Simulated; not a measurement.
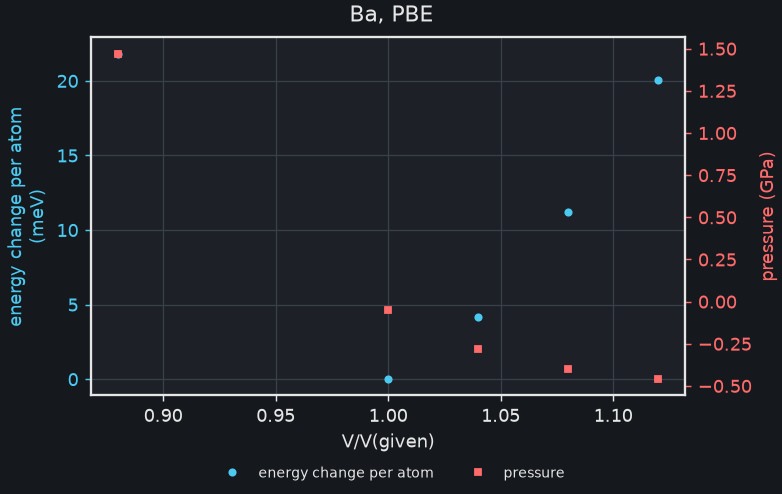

The figure shows the energy change per atom and pressure against V/V(given) for Ba, space group Fd-3m (No. 227).

Starting cell:
```
CELL_PARAMETERS angstrom
0.00000 3.85728 3.85728
3.85728 0.00000 3.85728
3.85728 3.85728 0.00000
ATOMIC_POSITIONS crystal
Ba 0.12500 0.12500 0.12500
Ba 0.87500 0.87500 0.87500
```

Method: plane-wave DFT, scalar-relativistic PAW made under PBE with cores redone for the functional, no dispersion; the given relaxed cell is scaled uniformly, energy at zero smearing counts from the unscaled cell, pressure at the given Fermi-Dirac smearing is positive in compression. Level: PBE, no spin polarisation.

```csv
setting,value
wave cutoff,420 eV
smearing width,0.1 eV
k mesh,8×8×8
```

V(given) is 57.39 Å³/atom.

The points at V/V(given) 0.92 and 0.96 are left out of the plot. What values does the calculation give there?

```
V/V(given)  energy change per atom (meV)  pressure (GPa)
      0.92                          6.74            0.78
      0.96                          0.26            0.28
```

Run times: 7 timed runs behind this (PBE equation of state; inputs of 2 atoms) took 3.2 to 6.1 s of wall time each (median 4.6 s), on one thread of Intel Xeon Platinum 8259CL (Skylake/Cascade Lake). The hosts were shared, so the times are rough. The program was a development build.
